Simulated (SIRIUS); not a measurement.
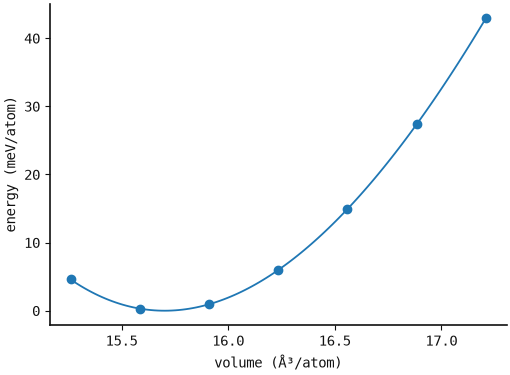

The picture above shows the energy against volume for Si, space group Pm-3m (No. 221).

The given structure:
```xyz
1
Lattice="2.5321 0.0000 0.0000 0.0000 2.5321 0.0000 0.0000 0.0000 2.5321" Properties=species:S:1:pos:R:3 pbc="T T T"
Si    1.2661    1.2661    1.2661
```

How it was computed, with SIRIUS 7.12.0: all-electron LAPW DFT, no spin polarisation; energies at scaled volumes of the given cell, shape and fractions fixed, counted from the fit's minimum, third-order Birch-Murnaghan fit. Level: LDA.

```csv
setting,value
k mesh,10×10×10
occupations,Fermi–Dirac
smearing width,0.05 eV
potentials,all electron FP LAPW
program settings,"basis apw+lo standard, gk cutoff 3.41 1/bohr, pw cutoff 20 1/bohr"
```

This calculation gives: equilibrium volume 15.70 Å³/atom and bulk modulus 113 GPa.

Now the level changes from LDA to PBE. What happens?

The equilibrium volume rises from 15.70 to 16.28 Å³/atom (+3.7 %) and the bulk modulus falls from 113 to 103 GPa (−8.8 %). As usual, the local density approximation binds more tightly than this gradient-corrected functional.

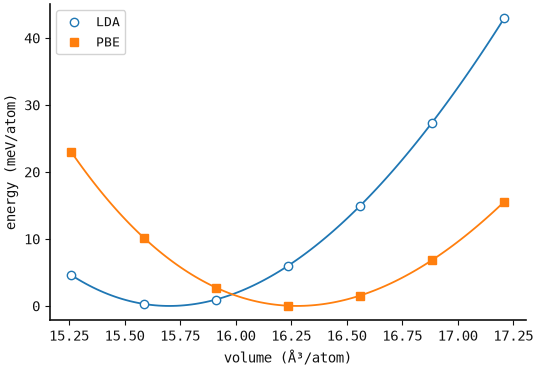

The two results together.

V0 and the bulk modulus come from third-order Birch–Murnaghan fits.

Wall time of the runs: LDA equation of state, 77 s; PBE equation of state, 89 s. They ran on one thread of Arm Neoverse V1. This isn't a like-for-like benchmark. The hosts were shared with other jobs, which can slow a run.
